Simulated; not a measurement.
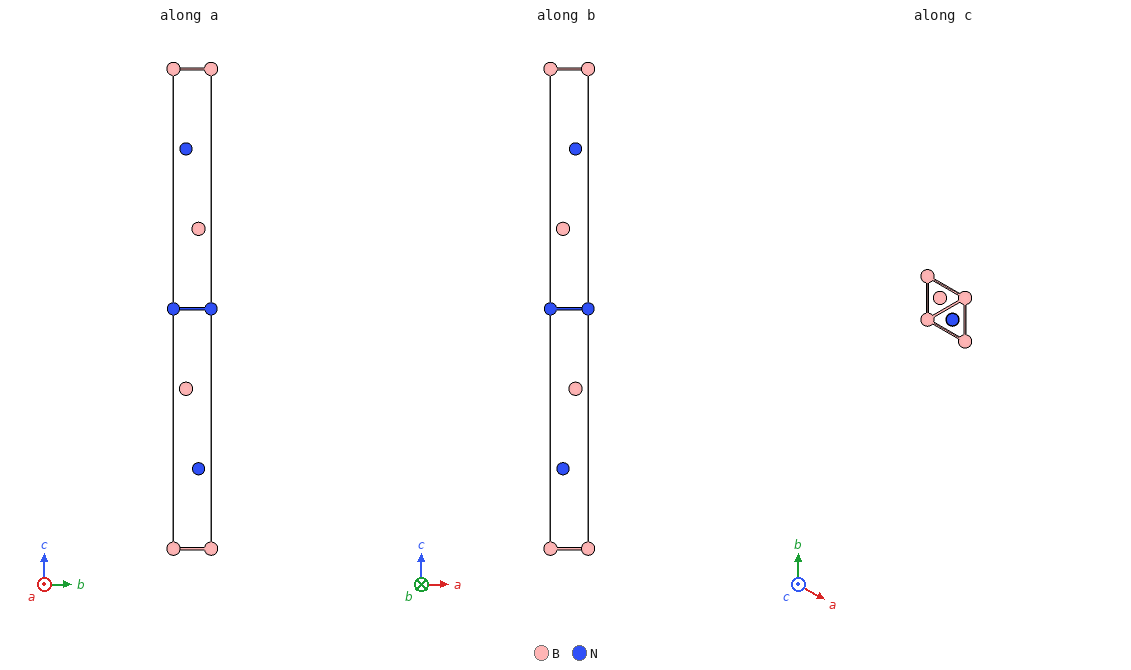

Ball-and-stick drawing of the structure, looking along the a axis, along the b axis and along the c axis. Lines trace the edges of the conventional unit cell.

The lattice constants are a = 1.803 Å, b = 1.803 Å, c = 19.903 Å, α = 90.00°, β = 90.00°, γ = 120.00°.

The bonds drawn are B–B up to 1.95 Å, N–N up to 2.07 Å (cut-off distances).

The composition is BN.

To which lattice type does it belong?

Answer. Rhombohedral (trigonal R) lattice; the crystal system is trigonal.

State the space group and its number.

Answer. R-3m (No. 166), with B on 3a and N on 3b.

Is the bonded network molecular, chain-like, layered or three-dimensional?

Answer. The contacts within bonding distance build B and N layers parallel to (001).

Origin of the cell: a textbook structure type filled with these elements (whether it is the usual form wasn't checked). The picture shows the end point of a geometry optimisation with the program, DFT r2SCAN, scalar-relativistic, plane waves, PAW.

The r2SCAN cell relaxation behind this (2 atoms in its input) needed 8.1 min of wall time on one thread of Arm Neoverse V2, with a peak memory of 1.4 GiB. The host was shared, so the time is rough. The program was a development build.
